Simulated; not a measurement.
Run report: LiHF2, geometry relaxation (part 2 of 4)

Continued. System: LiHF2 (8 atoms in the cell). Method: DFT, PBEsol, plane waves, PAW, no spin polarisation; cutoff 420 eV, 6×4×6 k-mesh, Fermi–Dirac smearing of 0.05 eV. The structure was built on a prototype by a generator; it need not be a known phase.

Geometry of the input (Å; fractional positions):
```
2.7368  0.0128  -0.0020
0.0255  5.3761  -0.0325
-0.0027  -0.0218  3.6276
Li 0.0418  -0.0183  -0.0073
H  0.5032  0.2498  0.5227
F  0.0039  -0.0228  0.5018
F  0.5457  0.2562  -0.0036
Li 0.0166  0.4791  -0.0227
H  0.4913  0.7429  0.5256
F  -0.0220  0.5036  0.4959
F  0.5146  0.7467  -0.0128
```

Output, continued
```
relax step  36: F+E_penalty+E_count = -3646.04842201 eV  Δ(F+E_penalty+E_count) = +2.011e-4 eV  max|allowed force component| = 1.017e-2 eV/Å  Δτ_max = 0.0108 Å  P = +0.004 GPa  Ω = 68.787 Å³  energy of the carried Pulay correction = -9.274e-4 eV  (5 SCF iters, dr2 threshold 2.00e-7 eV, accepted)
SCF 37 converged in 6 iterations: F = -3646.047834 eV  dr2 = 7.30e-10
relax step  37: F+E_penalty+E_count = -3646.04783394 eV  Δ(F+E_penalty+E_count) = +5.881e-4 eV  max|allowed force component| = 3.535e-2 eV/Å  Δτ_max = 0.0041 Å  P = +0.058 GPa  Ω = 68.892 Å³  energy of the carried Pulay correction = -1.512e-3 eV  (6 SCF iters, dr2 threshold 1.47e-8 eV, rejected (line search))
SCF 38 converged in 7 iterations: F = -3646.048186 eV  dr2 = 1.03e-11
relax step  38: F+E_penalty+E_count = -3646.04818586 eV  Δ(F+E_penalty+E_count) = +2.362e-4 eV  max|allowed force component| = 2.141e-3 eV/Å  Δτ_max = 0.0016 Å  P = +0.005 GPa  Ω = 68.841 Å³  energy of the carried Pulay correction = -1.218e-3 eV  (7 SCF iters, accepted)
SCF 39 converged in 7 iterations: F = -3646.047999 eV  dr2 = 1.02e-11
relax step  39: F+E_penalty+E_count = -3646.04799872 eV  Δ(F+E_penalty+E_count) = +1.871e-4 eV  max|allowed force component| = 1.127e-3 eV/Å  Δτ_max = 0.0015 Å  P = +0.002 GPa  Ω = 68.877 Å³  energy of the carried Pulay correction = -1.419e-3 eV  (7 SCF iters, accepted)
SCF 40 converged in 7 iterations: F = -3646.049779 eV  dr2 = 4.27e-13
relax step  40: F+E_penalty+E_count = -3646.04977918 eV  Δ(F+E_penalty+E_count) = -1.780e-3 eV  max|allowed force component| = 9.536e-4 eV/Å  Δτ_max = 0.0000 Å  P = +0.025 GPa  Ω = 68.877 Å³  stress off target by 1.52e-1 GPa  SCF on the basis re-selected at this cell (its energy is not comparable with the rows above)  (7 SCF iters)
SCF 41 converged in 5 iterations: F = -3646.049158 eV  dr2 = 2.63e-8
relax step  41: F+E_penalty+E_count = -3646.04915803 eV  Δ(F+E_penalty+E_count) = +6.212e-4 eV  max|allowed force component| = 2.085e-3 eV/Å  Δτ_max = 0.0033 Å  P = +0.004 GPa  Ω = 69.021 Å³  energy of the carried Pulay correction = -8.448e-4 eV  (5 SCF iters, dr2 threshold 5.75e-8 eV, accepted)
SCF 42 converged in 6 iterations: F = -3646.049151 eV  dr2 = 2.88e-11
relax step  42: F+E_penalty+E_count = -3646.04915066 eV  Δ(F+E_penalty+E_count) = +7.369e-6 eV  max|allowed force component| = 1.493e-3 eV/Å  Δτ_max = 0.0016 Å  P = +0.001 GPa  Ω = 69.026 Å³  energy of the carried Pulay correction = -8.672e-4 eV  (6 SCF iters, accepted)
SCF 43 converged in 5 iterations: F = -3646.050163 eV  dr2 = 7.12e-11
relax step  43: F+E_penalty+E_count = -3646.05016274 eV  Δ(F+E_penalty+E_count) = -1.012e-3 eV  max|allowed force component| = 1.657e-3 eV/Å  Δτ_max = 0.0000 Å  P = +0.011 GPa  Ω = 69.026 Å³  stress off target by 8.28e-2 GPa  SCF on the basis re-selected at this cell (its energy is not comparable with the rows above)  (5 SCF iters)
SCF 44 converged in 5 iterations: F = -3646.049960 eV  dr2 = 8.63e-9
relax step  44: F+E_penalty+E_count = -3646.04996032 eV  Δ(F+E_penalty+E_count) = +2.024e-4 eV  max|allowed force component| = 2.083e-3 eV/Å  Δτ_max = 0.0052 Å  P = -0.003 GPa  Ω = 69.068 Å³  energy of the carried Pulay correction = -2.812e-4 eV  (5 SCF iters, dr2 threshold 1.71e-8 eV, accepted)
iter 1 solved again at ethr=4.29e-8 eV; its pass at ethr=3.10e-3 eV (dr2=1.54e-5 eV) is discarded
SCF iter   1: F=—  HF=-3646.050117 eV  |F-HF|=—  |Δ(HF+E_count)|=         —  Δρ=4.45e-5  dr2=1.01e-7  ethr=4.29e-8  ⟨swp⟩=2.9  Hψ=13814  notcnv=0
preconditioner: auto → none  [insulator: Δε(μ)=7.965 eV  Ē_g=20.161 eV  σ=0.050 eV  W_gap=1.00  n_scr=12 (ndim 8)  ℏωp=25.3 eV  f_vac=0.074  D(μ)=0.00/eV (n_scr^D=0)  ε∞_Penn≈2.6]
SCF iter   2: F=—  HF=-3646.050224 eV  |F-HF|=—  |Δ(HF+E_count)|=   1.07e-4  Δρ=2.24e-5  dr2=2.69e-8  ethr=2.82e-10  ⟨swp⟩=2.1  Hψ=3367  notcnv=0
SCF iter   3: F=—  HF=-3646.050227 eV  |F-HF|=—  |Δ(HF+E_count)|=   3.06e-6  Δρ=8.00e-6  dr2=1.47e-8  ethr=7.48e-11  ⟨swp⟩=2.0  Hψ=3048  notcnv=0
SCF iter   4: F=—  HF=-3646.050227 eV  |F-HF|=—  |Δ(HF+E_count)|=   2.17e-7  Δρ=8.18e-7  dr2=8.39e-11  ethr=4.08e-11  ⟨swp⟩=2.0  Hψ=2726  notcnv=0
SCF iter   5: F=-3646.050227 eV  HF=-3646.050227 eV  |F-HF|=3.13e-10  |Δ(HF+E_count)|=   2.32e-9  Δρ=3.27e-7  dr2=1.11e-11  ethr=1.00e-12  ⟨swp⟩=5.3  Hψ=7417  notcnv=0
SCF 45 converged in 5 iterations: F = -3646.050227 eV  dr2 = 1.11e-11
relax step  45: F+E_penalty+E_count = -3646.05022744 eV  Δ(F+E_penalty+E_count) = -2.671e-4 eV  max|allowed force component| = 2.094e-3 eV/Å  Δτ_max = 0.0000 Å  P = +0.000 GPa  Ω = 69.068 Å³  stress off target by 4.25e-2 GPa  SCF on the basis re-selected at this cell (its energy is not comparable with the rows above)  (5 SCF iters)
```

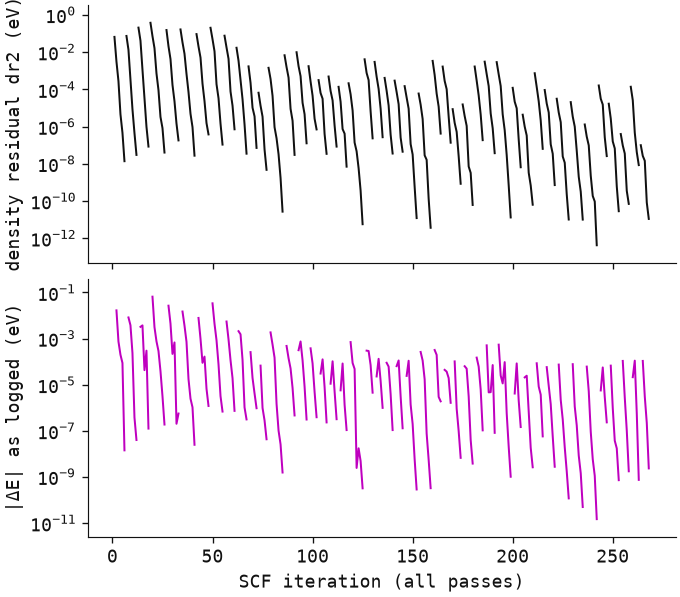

**Figure 1.** Convergence of the self-consistent field: density residual dr2 and size of the energy change against the SCF iteration. The dotted lines part the SCF passes of the relaxation: geometry steps, rejected trials and re-solves on a re-selected basis. The 45 passes take 5 to 8 iterations each, 268 in all.

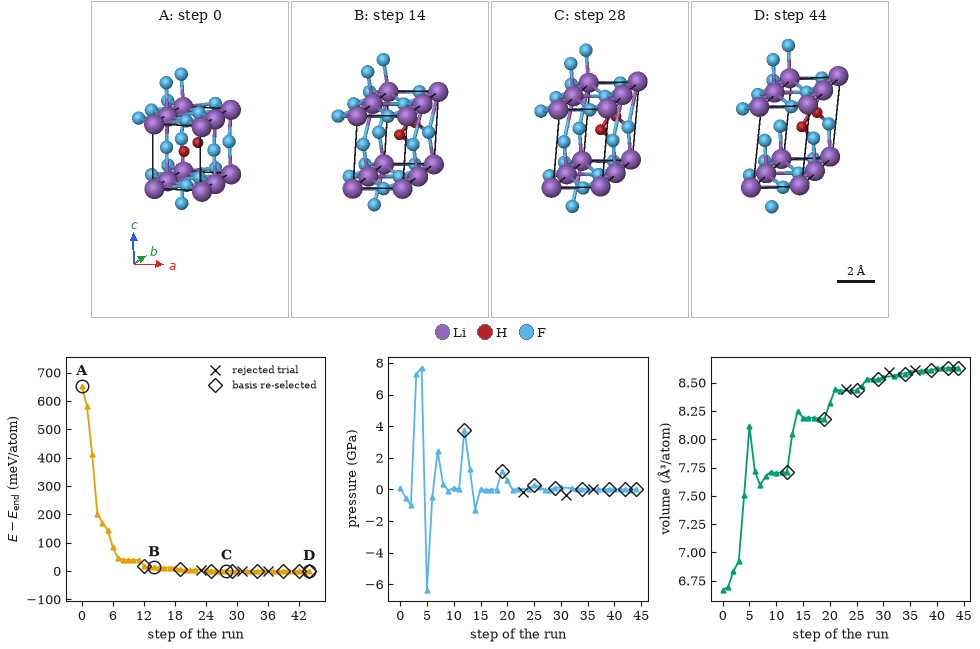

**Figure 2.** Frames of the relaxation (ball-and-stick view of the cell of the calculation, with bonded neighbours outside it, seen slightly off an axis) above the curves, on which the letters mark them (the first geometry is step 0 here and step 1 in the log).

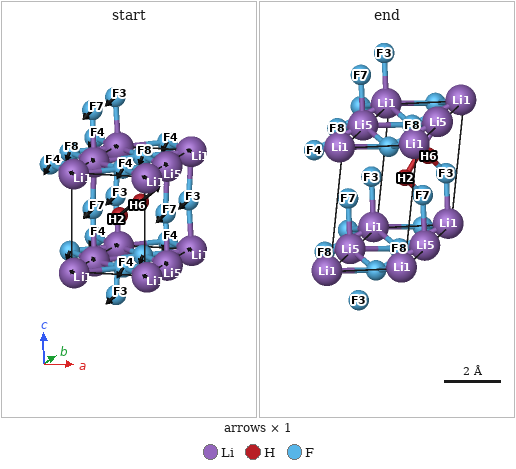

**Figure 3.** Before (left) and after (right) the relaxation, at one scale (ball-and-stick view of the cell of the calculation, with bonded neighbours outside it, seen slightly off an axis). The black arrows give the displacements (without the part carried along by the change of the cell), at true length. H6 moves most relative to the cell: 0.97 Å. By element the largest moves are H 0.97 Å, F 0.57 Å, Li 0.21 Å. Cell: a 2.737 → 2.814 Å (+2.8 %), b 5.376 → 5.629 Å (+4.7 %), c 3.628 → 4.507 Å (+24.2 %), α 90.7° → 79.6°, β 90.1° → 79.6°, γ 89.5° → 88.7°. Volume +29.4 %. Among the contacts that change: Li5–F7 1.756 → 2.697 Å, Li1–F3 1.784 → 2.697 Å, F3–H6 1.897 → 1.015 Å, F4–Li5 1.770 → 2.117 Å. New near contacts form: F3–H6 (1.90 → 1.01 Å), H2–F7 (1.90 → 1.01 Å). Near contacts open: Li1–F3 (1.78 → 2.70 Å), Li5–F7 (1.76 → 2.70 Å). Among the angles that change: Li1–F8–Li5 177.9° → 154.2°, F4–Li1–F8 176.9° → 154.2°, F3–Li1–F8 87.2° → 107.6°. The space group (tolerance 0.01 Å) goes from P1 (No. 1) to Cm (No. 8). After 36 geometry steps the energy has fallen by 653 meV per atom. Largest force component: 1.1 eV/Å at the start, 0.0021 eV/Å at the end. The pressure goes from 0.12 to 0.00 GPa. The line search rejected the trial steps at points 23, 31, 36 (counted from 0) and went back. The basis was re-selected 7 times at an unchanged geometry, which shifts the energy a little without any move. The energy change given includes the shifts at the re-selections in mid-walk, which come without any move. A last SCF at the same geometry on a re-selected plane-wave basis shifts the energy by next to nothing (0.0 meV per atom). (Atoms are counted from 1 in the order of the input.)

```
basis re-selected at this cell: Δ(F+E_penalty+E_count) = -2.671e-4 eV, ΔP = +0.004 GPa vs the last step (what re-selecting the basis moved, of the pressure what is left beyond the Pulay correction that the steps carried, after the strain that the cell walked since its last selection, with what the two solves' SCF thresholds leave and, on support functions, any second-order correction that the steps lacked; it is no measure of the basis error at this ecutwfc). This SCF's stress stands 4.25e-2 GPa from its target on what of the cell is left free (relax.cell.stress_tol is 5.00e-2 GPa) and its largest allowed force component is 2.09e-3 eV/Å (relax.f_tol is 1.00e-2 eV/Å): within both
SCF converged after 5 iterations
Free energy (F): -3646.050227 eV
Harris-Foulkes:  -3646.050227 eV  (|F-HF|=3.13e-10)
Internal energy: -3646.050227 eV  (E = F + TS)
E sigma→0 (E₀):  -3646.050227 eV
Fermi energy:    2.776817 eV
--- Per-component energies (eV) ---
  E_band       = -405.804968
  E_kinetic    = 896.530444
  E_local      = -2744.323606  (includes V_loc(G=0)·N_el)
  E_nonlocal   = 232.435222
  E_hartree    = 977.421497
  E_xc         = -353.609974
  E_vxc        = -456.384122  (∫ρ·V_xc dr)
  E_paw        = -815.666669  (= ΣΔE_a)
  E_vpaw       = -288.912337  (= ΣTr[D̂ρ^β])
  E_aug_tail   = 0.006362  (compensation charges beyond the density's cutoff)
  E_ewald      = -1839.013275
  E_core_change = 0.169771  (= ΣΔE_core)
  E_smearing   = -0.000000  (= −TS)
  E_closure    = -0.000000  (closes the sum)
  Σ components = -3646.050227   (vs F -3646.050227, Δ=0.00e0)
--- Forces (eV/Å), atoms counted from 1 ---
  atom   1  Li     0.00041215     0.00034619     0.00206879
  atom   2  H      0.00133949     0.00139856    -0.00025316
  atom   3  F     -0.00146484    -0.00146934    -0.00019257
  atom   4  F     -0.00030485    -0.00033310    -0.00168500
  atom   5  Li     0.00040965     0.00048215     0.00209158
  atom   6  H      0.00138228     0.00138040    -0.00018807
  atom   7  F     -0.00144553    -0.00151291    -0.00018747
  atom   8  F     -0.00032854    -0.00029126    -0.00167064
  max |Σ_I F_I| component: 1.65e-5 eV/Å
--- Stress (GPa, compression-positive) ---
       -0.012022      -0.000909       0.022287
       -0.000909      -0.010981       0.022273
        0.022289       0.022275       0.024406
  P = ⅓ Tr σ = 0.0005 GPa (0.005 kbar)
--- Band table (eV; the first three rows and the last of 76) ---
  k-point 0: bands = ["-41.5709", "-41.5482", "-22.2362", "-21.9225", "-20.7283", "-20.6944", "-6.5106", "-5.9880", "-3.5540", "-2.6858", "-2.2703", "-1.9768", "-1.7763", "-1.6539", "-1.5634", "-1.4950", "-1.3565", "-1.3255", "6.6837", "10.2278", "12.0886", "12.3253", "13.1081", "14.3080", "14.8189", "16.5287"]
  k-point 1: bands = ["-41.5708", "-41.5481", "-22.2179", "-21.9282", "-20.7580", "-20.6867", "-6.3695", "-6.0869", "-3.5941", "-2.6482", "-2.0897", "-2.0786", "-1.7880", "-1.7266", "-1.6145", "-1.4887", "-1.3606", "-1.3138", "6.9951", "10.1317", "11.7581", "11.7910", "12.9916", "14.7262", "15.0922", "16.5037"]
  k-point 2: bands = ["-41.5706", "-41.5480", "-22.1793", "-21.9394", "-20.8193", "-20.6717", "-6.2630", "-6.0450", "-3.7115", "-2.4924", "-2.4216", "-1.8502", "-1.8295", "-1.8092", "-1.5889", "-1.4735", "-1.3688", "-1.2918", "7.7543", "9.9272", "10.7254", "11.3140", "12.8236", "15.3210", "15.3324", "16.6487"]
  k-point 75: bands = ["-41.5389", "-41.5389", "-21.8222", "-21.8222", "-20.5718", "-20.5717", "-6.1732", "-6.1732", "-3.5760", "-3.5759", "-2.5852", "-2.5851", "-2.3933", "-2.3933", "-1.9696", "-1.9696", "-1.6913", "-1.6912", "11.3598", "11.3598", "11.9223", "11.9224", "13.0141", "13.0141", "14.5659", "14.5660"]
--- Relaxed structure (37 steps of the walk, 34 accepted, 8 SCFs on fresh bases) ---
  F+E_penalty+E_count = -3646.05022744 eV   max|allowed force component| = 2.094e-3 eV/Å   (the final SCF, on the basis selected at the relaxed cell)
  cell:  # Å, volume = 69.0680 Å³
    - [2.800346787692558, 0.018072550284388287, 0.2793644429017818]
    - [0.03257915495168792, 5.601701947867955, 0.5518840767261661]
    - [0.3689252910170328, 0.37497132619417, 4.476426818943699]
  atoms:
    - { symbol: Li, position: [-0.02681934252650655, -0.0271896108457287, 0.018460010348245348] }
    - { symbol: H, position: [0.6897107622967721, 0.3310781745091683, 0.6244512801068486] }
    - { symbol: F, position: [-0.10328802243739893, -0.06543719023241007, 0.44100275587409116] }
    - { symbol: F, position: [0.4878998854381082, 0.23017403987762264, -0.08416511192001004] }
    - { symbol: Li, position: [-0.02682189164921555, 0.47280619383147526, 0.01846165092447033] }
    - { symbol: H, position: [0.6897045244923737, 0.8310765666622792, 0.6244476733415416] }
    - { symbol: F, position: [-0.10328593682993684, 0.43456435192039866, 0.44100517439756315] }
    - { symbol: F, position: [0.48789744521580386, 0.7301725868771947, -0.08416868587274984] }
```

Trajectory as extended XYZ (Å, eV, eV/Å), 45 frames, from step=1 to step=45
```
8
Lattice="2.7368 0.0128 -0.0020 0.0255 5.3761 -0.0325 -0.0027 -0.0218 3.6276" Properties=species:S:1:pos:R:3:forces:R:3 step=1 energy=-3640.82939 pressure_GPa=0.12
Li    0.1139   -0.0976   -0.0259   -0.2407   0.1943   0.3267
H     1.3822    1.3378    1.8869    0.3065   0.2051   0.7388
F     0.0087   -0.1333    1.8209    0.3453   0.3988  -0.3657
F     1.4999    1.3842   -0.0226   -0.6969  -0.8340  -0.9137
Li    0.0577    2.5765   -0.0979    0.2259   0.6632   0.5958
H     1.3623    3.9888    1.8815    0.0793   0.1453   1.0743
F    -0.0487    2.6964    1.7827   -0.0149  -0.4838  -0.4520
F     1.4273    4.0212   -0.0719   -0.0043  -0.2889  -1.0041
8
Lattice="2.7104 0.0118 -0.0062 0.0232 5.4184 -0.0016 -0.0083 -0.0010 3.6464" Properties=species:S:1:pos:R:3:forces:R:3 step=2 energy=-3641.40281 pressure_GPa=-0.52
Li    0.0794   -0.1105   -0.0608   -0.2084   0.3381   0.3787
H     1.4520    1.4068    1.9797    0.5266   0.3665   1.5817
F     0.0442   -0.0766    1.7882    0.0968  -0.1352  -0.2060
F     1.4336    1.3519   -0.0717   -0.3266  -0.4723  -1.8039
Li    0.0209    2.5849   -0.0921    0.1869   0.4366   0.5898
H     1.3722    4.0654    2.0340    0.0595   0.3014   2.0511
F    -0.0543    2.6858    1.7853   -0.4921  -0.5875  -0.3635
F     1.3817    4.0302   -0.0893    0.1572  -0.2477  -2.2279
8
Lattice="2.7283 0.0126 0.0151 0.0247 5.4361 0.0528 0.0198 0.0358 3.6859" Properties=species:S:1:pos:R:3:forces:R:3 step=3 energy=-3642.75444 pressure_GPa=-1.00
Li    0.0592   -0.1197   -0.0953   -0.1712   0.4020   0.4863
H     1.5886    1.4976    2.1852    0.8019   0.7434   2.2360
F     0.0618   -0.0886    1.7700   -0.0506  -0.4722  -0.1624
F     1.4208    1.3341   -0.1406   -0.1049  -0.3176  -2.6261
Li    0.0034    2.5844   -0.0901    0.1975   0.3455   0.6482
H     1.4159    4.1703    2.2536    0.0649   0.4197   2.7453
F    -0.0981    2.6572    1.7998   -0.8858  -0.9651  -0.2871
F     1.3761    4.0299   -0.1259    0.1481  -0.1557  -3.0401
8
Lattice="2.7475 0.0064 0.0221 0.0126 5.4662 0.0731 0.0290 0.0493 3.6894" Properties=species:S:1:pos:R:3:forces:R:3 step=4 energy=-3644.42866 pressure_GPa=7.29
Li    0.0515   -0.1124   -0.0964   -0.1070   0.4468   0.5401
H     1.6869    1.5891    2.3596    0.5143   0.5233   0.7416
F     0.0664   -0.1212    1.7600   -0.0647  -0.3894  -0.5119
F     1.4150    1.3182   -0.2888   -0.1253  -0.2562  -0.8486
Li   -0.0006    2.6051   -0.0752    0.1934   0.1770   0.6594
H     1.4322    4.2515    2.4412    0.0607   0.3870   0.1206
F    -0.1777    2.5968    1.7938   -0.4913  -0.5438  -0.5419
F     1.3774    4.0406   -0.2563    0.0198  -0.3447  -0.1591
8
Lattice="2.8583 -0.0035 0.0517 -0.0072 5.6883 0.1721 0.0679 0.1151 3.6967" Properties=species:S:1:pos:R:3:forces:R:3 step=5 energy=-3644.68159 pressure_GPa=7.71
Li    0.0386   -0.1129   -0.0969   -0.0371   0.2795   0.2650
H     1.8925    1.8127    2.5373    1.0085   1.0660  -2.9199
F     0.0727   -0.1871    1.7258   -0.0898  -0.2638  -0.2645
F     1.4538    1.3440   -0.3379   -1.4981  -1.5903   3.1832
Li   -0.0151    2.6940   -0.0046    0.2488   0.2251   0.4555
H     1.5191    4.5664    2.5761    0.2297   0.8076  -2.0348
F    -0.2613    2.6355    1.8219    0.3025   0.3401  -0.7200
F     1.4023    4.1779   -0.2163   -0.1647  -0.8643   2.0355
8
Lattice="2.9798 -0.0036 0.0632 -0.0075 5.9229 0.2184 0.0829 0.1452 3.6857" Properties=species:S:1:pos:R:3:forces:R:3 step=6 energy=-3644.89400 pressure_GPa=-6.33
Li    0.0107   -0.1324   -0.0596    0.0247   0.2283  -0.0614
H     2.0802    1.9821    2.5020   -0.1566   0.0550  -0.6804
F     0.0473   -0.2999    1.7155   -0.4521  -0.0885   0.2196
F     1.4844    1.3494   -0.3000   -0.2106  -0.3292   0.5979
Li   -0.0139    2.7856    0.0449    0.2939   0.2493   0.0052
H     1.6282    4.9769    2.5789    0.3263  -0.8995   1.2879
F    -0.2985    2.7055    1.8096    0.1444   0.0015   0.0178
F     1.4481    4.3128   -0.1479    0.0300   0.7831  -1.3867
```

Time and hardware: the PBEsol relaxation behind this (8 atoms in its input) needed 6.5 min of wall time on 2 threads of AMD EPYC (Zen 3), with a peak memory of 0.48 GiB. Command: `dft run input.yaml --threads 2 --pin off --max-ram 2211MiB --backend cpu --events-out ev --progress --plain --runs-dir out`. The host was shared, so the time is rough. The program was a development build.
